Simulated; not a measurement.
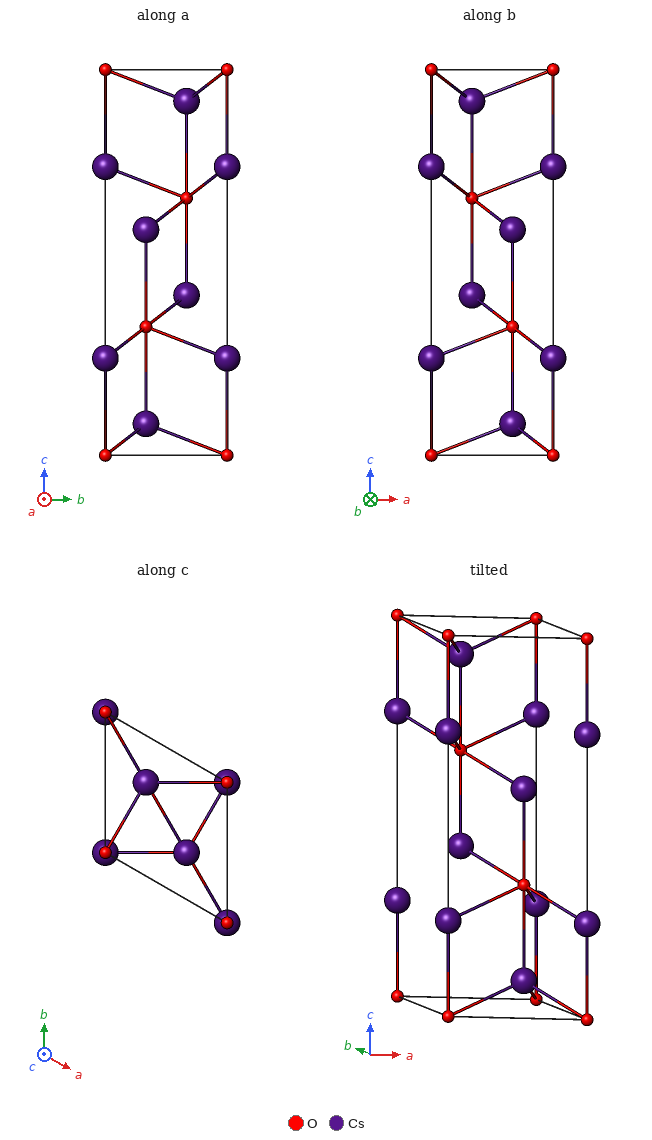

Drawn in the ball-and-stick manner and seen along the a axis, along the b axis, along the c axis and slightly off an axis. One conventional unit cell is framed, with atoms on its boundary repeated.

Lattice parameters: a = 4.932 Å, b = 4.932 Å, c = 13.534 Å, α = 90.00°, β = 90.00°, γ = 120.00°.

### From the views, write a table of Wyckoff sites, with free fractional coordinates to two decimals.

Space group R-3m:H (No. 166).
```
atom  site     x     y     z
   O    3a  0.00  0.00  0.00
  Cs    6c  0.00  0.00  0.25
```

It goes back to a structure type filled with these elements by a generator (whether the compound takes this form wasn't checked). The cell was then strained or its atoms displaced on purpose. It was the input of a calculation with the program.

The HSE06 single point behind this (3 atoms in its input) took 28 s of wall time on 4 threads of Arm Neoverse V2, with a peak memory of 1.3 GiB. The host was shared, and the program was a development build.
